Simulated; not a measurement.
**Single-point calculation of WSe (part 2 of 2)**

WSe (4 atoms in the cell); DFT r2SCAN+U, scalar-relativistic, plane waves, PAW, Ueff = 6.2 eV on W d, spin-polarised; cutoff 500 eV, 12×12×6 k-mesh, Gaussian smearing of 0.1 eV, collinear spins. The structure was built on a prototype by a generator; it need not be a known phase. It belongs to a series of runs on one base structure; here: antiferromagnetic, doubled cell, propagation vector (0, 0, 1/2).

Geometry of the input (Å; fractional positions):
```
0.0000  2.8530  2.8530
2.8530  0.0000  2.8530
5.7060  5.7060  0.0000
W  0.0000  1.0000  1.0000
Se 0.5000  0.5000  0.2500
W  0.0000  1.0000  0.5000
Se 0.5000  0.5000  0.7500
```

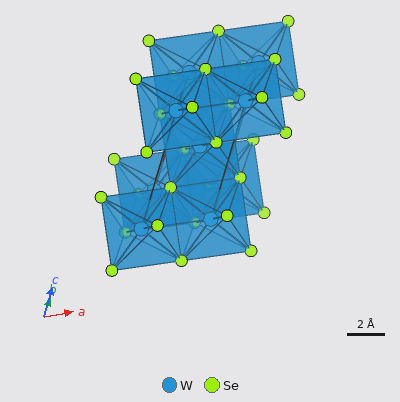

**Figure 1.** The structure (polyhedral view of the reduced cell, seen at an oblique angle; polyhedra are completed across the faces of the cell). An atom can appear more than once, as a periodic image.

### What the program printed, continued
```
SCF iter   1: F=-31739.136505 eV  HF=-31739.136505 eV  |F-HF|=7.82e-8  |Δ(HF+E_count)|=         —  Δρ=5.91e-6 (↑5.91e-6 ↓5.91e-6)  dr2=4.31e-8  dr2_τ=1.43e-9  dr2_m=1.61e-8  M=-0.000 μB ∫|m|=8.335 μB  ethr=7.19e-11  ⟨swp⟩=1.0  Hψ=80430  notcnv=0
preconditioner: auto → Kerker (q_TF=auto, 2.537 Å⁻¹)  [metal: Δε(μ)=0.003 eV  Ē_g=9.790 eV  σ=0.100 eV  W_gap=0.02  n_scr=28 (ndim 8)  ℏωp=18.9 eV  f_vac=0.000  D(μ)=3.77/eV (n_scr^D=28)]
spin=Collinear: Kerker preconditioning applied to the charge; magnetization (m = ρ↑ − ρ↓) channel mixes plain (no charge-response kernel on spin).
SCF iter   2: F=-31739.136505 eV  HF=-31739.136505 eV  |F-HF|=1.51e-8  |Δ(HF+E_count)|=   1.26e-7  Δρ=3.30e-6 (↑3.30e-6 ↓3.30e-6)  dr2=3.60e-8  dr2_τ=1.12e-9  dr2_m=5.01e-9  M=-0.000 μB ∫|m|=8.335 μB  ethr=7.19e-11  ⟨swp⟩=1.0  Hψ=64416  notcnv=0
SCF 2 converged in 2 iterations: F = -31739.136505 eV  dr2 = 3.60e-8
the translation (0, 0, 0.5) carries every atom to within crystal.symmetry.tolerance of an atom of its element with the starting moment reversed, but both spin channels are solved: the run starts from a saved state that isn't shown to keep it, or this solve from the single point that its walk made first
iter 1 solved again at ethr=5.55e-11 eV; its pass at ethr=1.67e-6 eV (dr2=3.33e-8 eV) is discarded
SCF iter   1: F=-31739.136505 eV  HF=-31739.136505 eV  |F-HF|=7.82e-8  |Δ(HF+E_count)|=         —  Δρ=5.91e-6 (↑5.91e-6 ↓5.91e-6)  dr2=4.32e-8  dr2_τ=1.43e-9  dr2_m=1.61e-8  M=-0.000 μB ∫|m|=8.335 μB  ethr=5.55e-11  ⟨swp⟩=1.0  Hψ=67381  notcnv=0
spin=Collinear: Kerker preconditioning applied to the charge; magnetization (m = ρ↑ − ρ↓) channel mixes plain (no charge-response kernel on spin).
SCF iter   2: F=-31739.136528 eV  HF=-31739.136837 eV  |F-HF|=3.09e-4  |Δ(HF+E_count)|=   3.32e-4  Δρ=2.98e-4 (↑2.93e-4 ↓2.98e-4)  dr2=3.59e-4  dr2_τ=2.09e-5  dr2_m=2.22e-5  M=-0.058 μB ∫|m|=8.335 μB  ethr=1.67e-6  ⟨swp⟩=1.0  Hψ=27277  notcnv=0
SCF iter   3: F=-31739.244563 eV  HF=-31739.274363 eV  |F-HF|=2.98e-2  |Δ(HF+E_count)|=   1.38e-1  Δρ=3.67e-3 (↑2.10e-3 ↓3.67e-3)  dr2=5.07e-2  dr2_τ=7.18e-4  dr2_m=3.84e-3  M=-1.927 μB ∫|m|=7.936 μB  ethr=7.26e-7  ⟨swp⟩=1.0  Hψ=33403  notcnv=0
SCF iter   4: F=-31739.378051 eV  HF=-31739.377390 eV  |F-HF|=6.60e-4  |Δ(HF+E_count)|=   1.03e-1  Δρ=6.99e-4 (↑6.28e-4 ↓6.99e-4)  dr2=6.07e-4  dr2_τ=3.26e-5  dr2_m=2.62e-4  M=-2.000 μB ∫|m|=7.299 μB  ethr=2.42e-6  ⟨swp⟩=1.0  Hψ=25655  notcnv=0
SCF iter   5: F=-31739.389446 eV  HF=-31739.390671 eV  |F-HF|=1.22e-3  |Δ(HF+E_count)|=   1.33e-2  Δρ=6.82e-4 (↑6.82e-4 ↓5.04e-4)  dr2=1.44e-3  dr2_τ=8.61e-5  dr2_m=1.07e-4  M=-2.000 μB ∫|m|=7.252 μB  ethr=1.67e-6  ⟨swp⟩=1.0  Hψ=24113  notcnv=0
SCF iter   6: F=-31739.391651 eV  HF=-31739.391658 eV  |F-HF|=6.79e-6  |Δ(HF+E_count)|=   9.87e-4  Δρ=7.02e-5 (↑4.90e-5 ↓7.02e-5)  dr2=1.21e-5  dr2_τ=2.97e-7  dr2_m=1.40e-6  M=-2.000 μB ∫|m|=7.236 μB  ethr=1.67e-6  ⟨swp⟩=1.0  Hψ=19493  notcnv=0
SCF iter   7: F=-31739.391665 eV  HF=-31739.391665 eV  |F-HF|=2.55e-7  |Δ(HF+E_count)|=   6.91e-6  Δρ=1.07e-5 (↑6.45e-6 ↓1.07e-5)  dr2=2.04e-7  dr2_τ=1.60e-8  dr2_m=2.26e-8  M=-2.000 μB ∫|m|=7.236 μB  ethr=3.10e-8  ⟨swp⟩=1.0  Hψ=18971  notcnv=0
SCF iter   8: F=-31739.391665 eV  HF=-31739.391665 eV  |F-HF|=1.69e-8  |Δ(HF+E_count)|=   3.89e-8  Δρ=1.61e-6 (↑1.61e-6 ↓1.55e-6)  dr2=9.92e-9  dr2_τ=1.65e-10  dr2_m=7.74e-10  M=-2.000 μB ∫|m|=7.236 μB  ethr=1.67e-10  ⟨swp⟩=1.5  Hψ=21267  notcnv=0
SCF iter   9: F=-31739.391665 eV  HF=-31739.391665 eV  |F-HF|=1.69e-8  |Δ(HF+E_count)|=  4.37e-11  Δρ=1.62e-6 (↑1.62e-6 ↓1.55e-6)  dr2=9.98e-9  dr2_τ=1.64e-10  dr2_m=7.81e-10  M=-2.000 μB ∫|m|=7.236 μB  ethr=1.65e-11  ⟨swp⟩=1.0  Hψ=24772  notcnv=0
SCF 3 converged in 9 iterations: F = -31739.391665 eV  dr2 = 9.98e-9
the translation (0, 0, 0.5) carries every atom to within crystal.symmetry.tolerance of an atom of its element with the starting moment reversed, but both spin channels are solved: the run starts from a saved state that isn't shown to keep it, or this solve from the single point that its walk made first
iter 1 solved again at ethr=1.66e-11 eV; its pass at ethr=3.10e-3 eV (dr2=9.98e-9 eV) is discarded
SCF iter   1: F=-31739.391665 eV  HF=-31739.391665 eV  |F-HF|=1.69e-8  |Δ(HF+E_count)|=         —  Δρ=1.62e-6 (↑1.62e-6 ↓1.55e-6)  dr2=9.98e-9  dr2_τ=1.64e-10  dr2_m=7.82e-10  M=-2.000 μB ∫|m|=7.236 μB  β_m=1.20  ethr=1.66e-11  ⟨swp⟩=2.1  Hψ=26703  notcnv=0
preconditioner: auto → Kerker (q_TF=auto, 2.537 Å⁻¹)  [metal: Δε(μ)=0.029 eV  Ē_g=9.692 eV  σ=0.100 eV  W_gap=0.16  n_scr=28 (ndim 8)  ℏωp=18.9 eV  f_vac=0.000  D(μ)=1.14/eV (n_scr^D=2)]
spin=Collinear: Kerker preconditioning applied to the charge; magnetization (m = ρ↑ − ρ↓) channel mixes plain (no charge-response kernel on spin).
SCF iter   2: F=-31739.391665 eV  HF=-31739.391665 eV  |F-HF|=2.74e-9  |Δ(HF+E_count)|=   2.68e-9  Δρ=1.06e-6 (↑8.46e-7 ↓1.06e-6)  dr2=3.48e-9  dr2_τ=4.47e-11  dr2_m=1.28e-10  M=-2.000 μB ∫|m|=7.236 μB  ethr=1.66e-11  ⟨swp⟩=5.2  Hψ=23419  notcnv=0
SCF 4 converged in 2 iterations: F = -31739.391665 eV  dr2 = 3.48e-9
the translation (0, 0, 0.5) carries every atom to within crystal.symmetry.tolerance of an atom of its element with the starting moment reversed, but both spin channels are solved: the run starts from a saved state that isn't shown to keep it, or this solve from the single point that its walk made first
iter 1 solved again at ethr=5.79e-12 eV; its pass at ethr=1.67e-6 eV (dr2=3.47e-9 eV) is discarded
SCF iter   1: F=-31739.391665 eV  HF=-31739.391665 eV  |F-HF|=2.73e-9  |Δ(HF+E_count)|=         —  Δρ=1.06e-6 (↑8.46e-7 ↓1.06e-6)  dr2=3.47e-9  dr2_τ=4.47e-11  dr2_m=1.29e-10  M=-2.000 μB ∫|m|=7.236 μB  ethr=5.79e-12  ⟨swp⟩=1.0  Hψ=81646  notcnv=0
spin=Collinear: Kerker preconditioning applied to the charge; magnetization (m = ρ↑ − ρ↓) channel mixes plain (no charge-response kernel on spin).
SCF iter   2: F=-31739.391665 eV  HF=-31739.391665 eV  |F-HF|=1.76e-8  |Δ(HF+E_count)|=   4.98e-9  Δρ=1.84e-6 (↑7.46e-7 ↓1.84e-6)  dr2=2.05e-8  dr2_τ=1.43e-10  dr2_m=4.99e-10  M=-2.000 μB ∫|m|=7.236 μB  ethr=5.79e-12  ⟨swp⟩=1.0  Hψ=69322  notcnv=0
SCF 5 converged in 2 iterations: F = -31739.391665 eV  dr2 = 2.05e-8
WARN: an SCF from ferromagnetic starting moments (-3.29, 0.00, -3.29, 0.00 Bohr magnetons, atom by atom) was not made, by what the run has read of turns of its moments that order reads lower: the deck asks for what bars it, or types moments that do (magnetization.spin_polarized, in the input reference, names some of the keys), or the run goes by scf.lower_state_search: light, the default, which as a rule tries one only behind a close that has lost an order of both signs, or on which an open d or half-filled 4f shell of a PAW file has lost a moment that was set nearer to Hund's than to what is left; or, under a Hubbard U, one that names an f shell that the input leaves bare beside given moments, or a larger moment for a shell of low spin that is given one. standard, with a start from the atoms, tries one behind each close (in a relaxation, ahead of its steps or at their end). To set out from that order, type those moments (crystal.atoms[].spin; where shells were raised to Hund's moment, beside crystal.symmetry.detect: false) under scf.lower_state_search: light. The bands of the close that named these starting moments, or of the one ahead of a search that led to it (under cold or Methfessel-Paxton smearing those of the Gaussian ahead of it) read a cost of -1697.82 meV for the turn to them, carried on from a small turn (-1697.82 by the pairs of d shells alone)
SCF converged after 2 iterations
Magnetization: -2.0000 μB (29.0000 up, 31.0000 down)
Absolute magnetization: 7.2514 μB (∫|ρ↑−ρ↓|, with the PAW one-centre terms)
Spin contamination: 3.0966 ħ² per cell (⟨S²⟩ above its minimum at these occupations)
Per-site moments (μB) at R_I (Å): [(1.7383406003040043, 1.1768648957656247), (0.1073932453747571, 1.1768648957656247), (-3.3956468280129095, 1.1768648957656247), (0.1073932453747573, 1.1768648957656247)]
Free energy (F): -31739.391665 eV
Harris-Foulkes:  -31739.391665 eV  (|F-HF|=2.74e-9)
Internal energy: -31739.385964 eV  (E = F + TS)
E sigma→0 (E₀):  -31739.388815 eV
Entropy (-TS):   -0.005701 eV (-1.425 meV/atom)
Fermi energy:    12.500294 eV
--- Per-component energies (eV) ---
  E_band       = -1156.518867
  E_kinetic    = 1142.063499
  E_local      = -6467.984337  (includes V_loc(G=0)·N_el)
  E_nonlocal   = -1176.281476
  E_hartree    = 2957.742027
  E_xc         = -690.997707
  E_vxc        = -728.434787  (∫ρ·V_xc dr)
  E_hubbard    = 4.595934  (on-site DFT+U / exact-exchange correction)
  E_vhub       = -19.888557  (the Hubbard potential's part of the band-sum identity)
  E_paw        = -21042.014194  (= ΣΔE_a)
  E_vpaw       = 139.899601  (= ΣTr[D̂ρ^β])
  E_aug_tail   = -0.000517  (compensation charges beyond the density's cutoff)
  E_vtau       = 38.626408  (kinetic-family band-sum trace: ∫τ·v_τ [+ j·A + Jᵃ·Aᵃ] dr)
  E_ewald      = -6461.803754
  E_core_change = -4.705438  (= ΣΔE_core)
  E_smearing   = -0.005701  (= −TS)
  E_closure    = 0.000000  (closes the sum)
  Σ components = -31739.391665   (vs F -31739.391665, Δ=0.00e0)
--- Forces (eV/Å), atoms counted from 1 ---
  atom   1  W      0.00000000     0.00000000     0.00000000
  atom   2  Se    -0.81825516    -0.81825516     0.81825516
  atom   3  W      0.00000000     0.00000000    -0.00000000
  atom   4  Se     0.81825516     0.81825516    -0.81825516
  max |Σ_I F_I| component: 1.11e-16 eV/Å
--- Stress (GPa, compression-positive) ---
       -1.320178      -0.969108       0.969108
       -0.969108      -1.320178       0.969108
        0.969108       0.969108      -1.320178
  P = ⅓ Tr σ = -1.3202 GPa (-13.202 kbar)
--- Band table (eV; the first three rows and the last of 196) ---
  k-point 0 ↑: bands = ["-64.9562", "-61.1372", "-36.8397", "-36.8397", "-36.8387", "-36.8387", "-36.8375", "-36.8375", "-36.8374", "-36.8374", "-36.8369", "-36.8367", "-28.7651", "-28.7154", "-28.7154", "-24.4318", "-24.3916", "-24.3916", "-2.8274", "-1.8135", "4.7219", "6.6753", "6.6753", "8.0587", "9.0711", "9.0711", "10.0223", "10.0223", "10.0403", "12.9796", "14.3741", "14.3741", "15.0053", "17.5251", "17.6978", "17.6978", "18.3342", "18.3342"]
  k-point 1 ↑: bands = ["-64.9564", "-61.1370", "-36.8396", "-36.8396", "-36.8388", "-36.8388", "-36.8376", "-36.8376", "-36.8373", "-36.8373", "-36.8370", "-36.8367", "-28.7650", "-28.7154", "-28.7154", "-24.4319", "-24.3916", "-24.3916", "-2.7720", "-1.8945", "4.8620", "6.6766", "6.6766", "8.0251", "9.1151", "9.1151", "9.5905", "9.9306", "9.9306", "13.5283", "14.5225", "14.5225", "15.0793", "17.4834", "17.4834", "17.6174", "18.3586", "18.3586"]
  k-point 2 ↑: bands = ["-64.9567", "-61.1367", "-36.8394", "-36.8394", "-36.8389", "-36.8389", "-36.8376", "-36.8376", "-36.8373", "-36.8373", "-36.8370", "-36.8366", "-28.7648", "-28.7153", "-28.7153", "-24.4321", "-24.3916", "-24.3916", "-2.6167", "-2.0996", "5.1871", "6.6794", "6.6794", "7.9287", "8.8802", "9.2443", "9.2443", "9.7116", "9.7116", "14.5292", "14.8479", "14.8479", "15.1997", "17.1983", "17.1983", "17.8510", "18.1470", "18.1470"]
  k-point 97 ↓: bands = ["-64.0037", "-63.0233", "-36.8248", "-36.8247", "-36.8246", "-36.8245", "-36.8143", "-36.8143", "-36.8142", "-36.8141", "-36.8123", "-36.8123", "-27.3729", "-27.3311", "-27.3311", "-27.1905", "-27.1751", "-27.1751", "-1.7872", "-1.7867", "5.9289", "6.1239", "6.4721", "7.1733", "7.2221", "7.6779", "9.0259", "9.5156", "9.9515", "11.5711", "12.1884", "12.9148", "13.8893", "15.9086", "15.9187", "16.4366", "16.9907", "17.0098"]
Occupation matrices written to [file]
--- Löwdin populations: 4 sites ---
  site symbol       q [e]    m [muB]
     0      W     13.1570     2.2616
     1     Se     16.5793     0.1958
     2      W     13.4867    -4.5799
     3     Se     16.5793     0.1958
  spilling = 0.003297 (of n_electrons = 60.000000)
```

### File populations.tsv
```
# site	symbol	l	j	q_up	q_dn
# orbitals = lowdin
# n_electrons = 60.000000
# spilling = 0.003297
# projection_atom_W: [Kr 4d10 4f14] 5s2 5p6 5d4 6s2
# projection_atom_Se: [Ar] 3d10 4s2 4p4
0	W	0_5S	-	0.996647	0.996448
0	W	0_6S	-	0.343350	0.356913
0	W	1_5P	-	2.998711	2.997933
0	W	2_5D	-	3.370577	1.096389
1	Se	0_4S	-	0.904282	0.927411
1	Se	1_4P	-	2.483392	2.264394
1	Se	2_3D	-	4.999861	4.999912
2	W	0_5S	-	0.996821	0.997246
2	W	0_6S	-	0.198632	0.382340
2	W	1_5P	-	2.998261	2.997525
2	W	2_5D	-	0.259678	4.656205
3	Se	0_4S	-	0.904282	0.927411
3	Se	1_4P	-	2.483392	2.264394
3	Se	2_3D	-	4.999861	4.999912
```

### Key numbers

| quantity | value |
| --- | --- |
| outcome | converged |
| space group (tolerance 0.01 Å) | Fm-3m (225) |
| electrons treated | 60 |
| free energy | −31739.3917 eV |
| Fermi energy | 12.500 eV |
| gap on the k-point mesh | none (metallic) |
| net moment of the cell | −2.00 μB |
| integrated absolute moment | 7.25 μB |
| pressure | −1.32 GPa |
| largest force (length of the vector) | 1.417 eV/Å |
| hardware | 1 thread of Oxide Virtual Turin-like (Zen 5), 32 GiB of memory available, shared host |
| wall time | 16 min |
| peak memory | 2.3 GiB |

### Notes

The electronic state found may not be the lowest one. Notes on the run: the search outside the symmetry group is no proof of a minimum; another magnetic order may lie lower; no lower state was ruled out. Spin–orbit coupling is left out, which matters for W.
